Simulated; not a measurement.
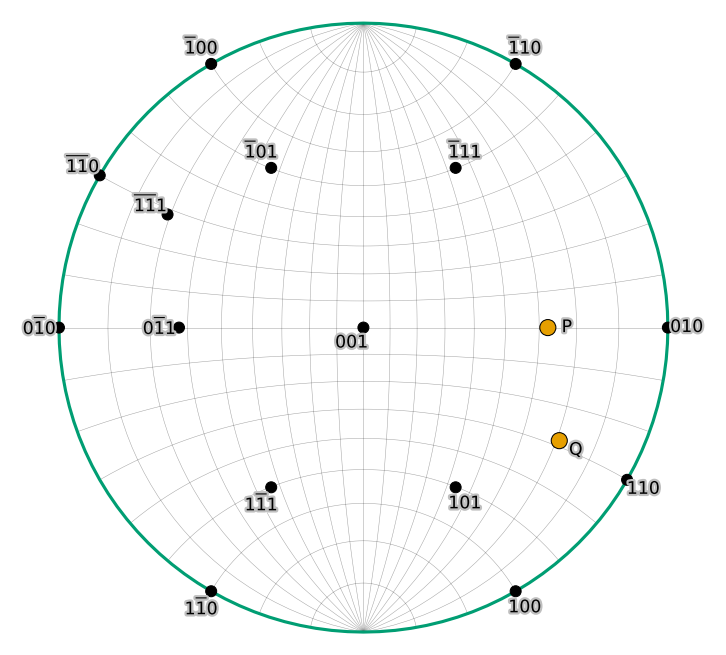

Stereographic projection of plane normals (upper hemisphere) centred on (0 0 1). Crystal: Ba, the end point of a relaxation at fixed volume with DFT r2SCAN, scalar-relativistic, plane waves, PAW; the starting structure was generated, so it need not be a known form of this composition. All values are computed from the atomic coordinates in the standard setting (tolerance 0.002 Å).

a = 4.540 Å, b = 4.540 Å, c = 7.524 Å, α = 90.00°, β = 90.00°, γ = 120.00°.

> Index the poles marked P, Q.

P is (0 1 1), in four indices (0 1 −1 1), 62.4° from the centre; Q is (1 1 1), in four indices (1 1 −2 1), 73.2° from the centre.

> Which zone does the coloured great circle trace?

The zone [0 0 1]: its poles satisfy l = 0.

> What is the angle between the normals of (0 0 1) and (−1 1 1), and what are their d_hkl = 1/|g|?

62.4°; d = 7.524 Å and 3.485 Å.

Time and hardware: the r2SCAN fixed-volume relaxation behind this (2 atoms in its input) needed 7.6 s on 2 threads (processor not recorded). The program was a development build.
